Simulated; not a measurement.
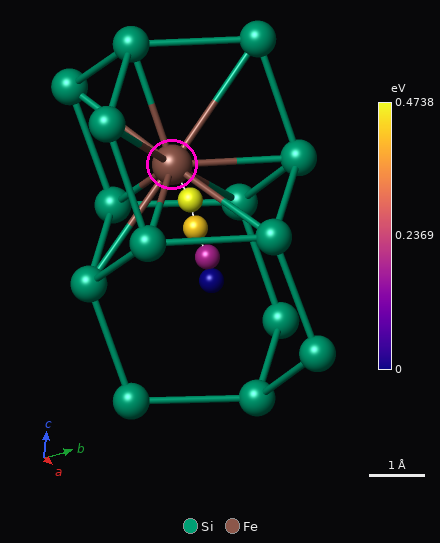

NEB run on Si with an interstitial Fe (17 atoms in the cell). Images are numbered from 0 (start) to 4 (end). The start is drawn whole; smaller spheres mark the moving atoms (Fe) in the later images, joined by lines and coloured by the energy of the image relative to the start. Style: ball-and-stick. Shown: the atoms within 4.2 Å of the middle of the path, slightly off an axis. The moving atom is ringed, with any periodic copies. Bonds to atoms that aren't drawn are left out.

Theory: DFT PBE, scalar-relativistic, plane waves, PAW. Set-up: plane-wave cutoff 420 eV; k-point mesh 2 × 2 × 2; Fermi-Dirac smearing 0.02 eV; spin collinear; 3 movable images; climbing image; force threshold 0.03 eV/Å; iteration limit 75; starting path by image-dependent pair potential.

**Describe the path and its energy.**

The Fe atom travels furthest, 2.31 Å from end to end, along [1 1 −3], on a path that bends up to 0.12 Å away from the straight line. At the highest image its nearest neighbour (Si) is 2.32 Å away, against 2.37 Å at the start, and the surrounding atoms stand up to 0.23 Å off the mean of their end positions. The two ends have the same energy, and the highest point, image 1, lies 0.47 eV above the start. The band converged in 20 iterations. The climbing image converged on the top of the path. A check of its curvatures didn't confirm a first-order saddle.

Limits of the set-up: the k-point mesh may be coarse for a cell with partly filled bands; the periodic images lie only 7.7 Å apart, so the values are limited by the cell's size.

The run took 27 min on 2 threads of Intel(R) Xeon(R) CPU @ 2.60GHz (Ice Lake), on a shared host, peak memory 1.7 GiB.

PAW datasets: the set soft_1.
